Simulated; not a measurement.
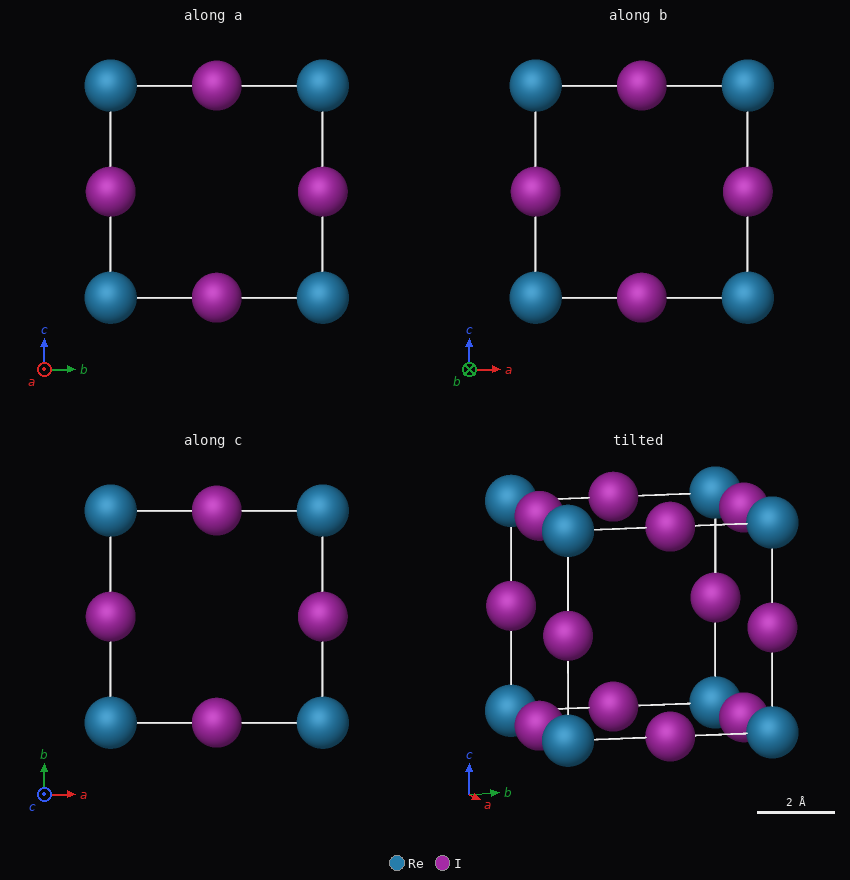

An orthographic spheres-only view of the structure, along the a axis, along the b axis, along the c axis and slightly off an axis. The edges of the conventional unit cell are marked.

Lattice parameters: a = 5.5301 Å, b = 5.5301 Å, c = 5.5301 Å, α = 90.000°, β = 90.000°, γ = 90.000°.

Question: Give the structure in the form of a CIF in P1 with every atom of the cell.

Answer:
```cif
data_structure
_symmetry_space_group_name_H-M 'P 1'
_symmetry_Int_Tables_number 1
_cell_length_a 5.5301
_cell_length_b 5.5301
_cell_length_c 5.5301
_cell_angle_alpha 90.000
_cell_angle_beta 90.000
_cell_angle_gamma 90.000
_cell_volume 169.13
loop_
_atom_site_label
_atom_site_type_symbol
_atom_site_fract_x
_atom_site_fract_y
_atom_site_fract_z
_atom_site_occupancy
Re1 Re 0.0000 0.0000 0.0000 1
I1 I 0.5000 0.0000 0.0000 1
I2 I 0.0000 0.0000 0.5000 1
I3 I 0.0000 0.5000 0.0000 1
```

The structure was taken from a structure type filled with these elements by a generator (whether the compound takes this form wasn't checked). The cell was then strained or its atoms displaced on purpose. It was run through an electronic-structure code as a DFT input.

The PBEsol single point behind this (4 atoms in its input) took 5.2 s (wall time) on 4 threads (processor not recorded). The program was a development build.
